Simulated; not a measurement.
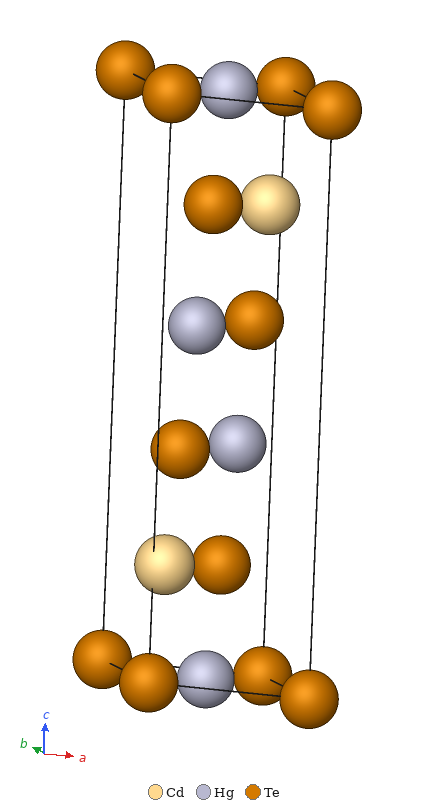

Shown here is a spheres-only view of the crystal, taken slightly off an axis. The wireframe shows the cell (the run's own, in a reduced setting).

```
CELL_PARAMETERS angstrom
0.00000 -4.32992 0.00000
4.32992 0.00000 0.00000
-2.16496 2.16496 15.45604
ATOMIC_POSITIONS crystal
Cd 0.90035 0.90035 0.80071
Cd 0.09965 0.09965 0.19929
Hg 0.50000 0.50000 0.00000
Hg 0.69873 0.69873 0.39746
Hg 0.30127 0.30127 0.60254
Te 0.00000 0.00000 0.00000
Te 0.59650 0.59650 0.19299
Te 0.19699 0.19699 0.39398
Te 0.80301 0.80301 0.60602
Te 0.40350 0.40350 0.80701
```

The calculation used DFT PBE, scalar-relativistic, plane waves, PAW, with a cutoff energy of 420 eV, k-points about 0.17 Å⁻¹ apart, Gaussian smearing of 0.1 eV, no spin polarisation.

What are the atomic charges by Bader's partition?

Cd +0.54 e; Hg +0.10 e; Te -0.40 to -0.18 e.

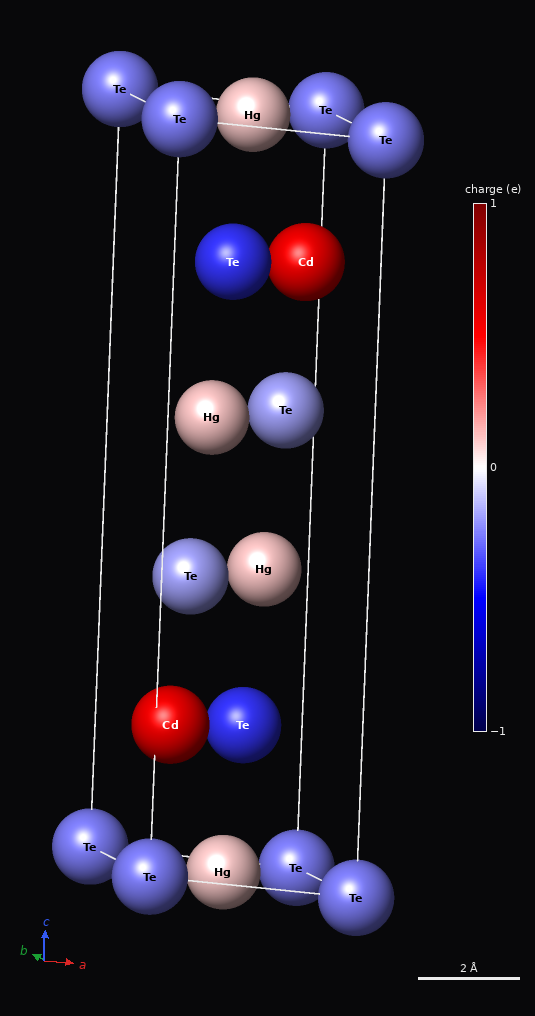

The atoms coloured by those charges.

The model was built from a structure type filled with these elements by a generator (whether the compound takes this form wasn't checked). Earlier steps of the study, as a rule a relaxation of our own, may have changed the cell and positions, so they can lie some per cent off the listed ones. It was run through an electronic-structure code as a DFT input.

The PBE single point behind this (10 atoms in its input) took 8.1 min of wall time on 4 threads of Intel Xeon at 2.5 GHz (Skylake/Cascade Lake), with a peak memory of 5.7 GiB. Command: `dft run input.yaml --threads 4 --pin off --max-ram 8192MiB --backend cpu --events-out ev --progress --plain --runs-dir out`. The host was shared, and the program was a development build.
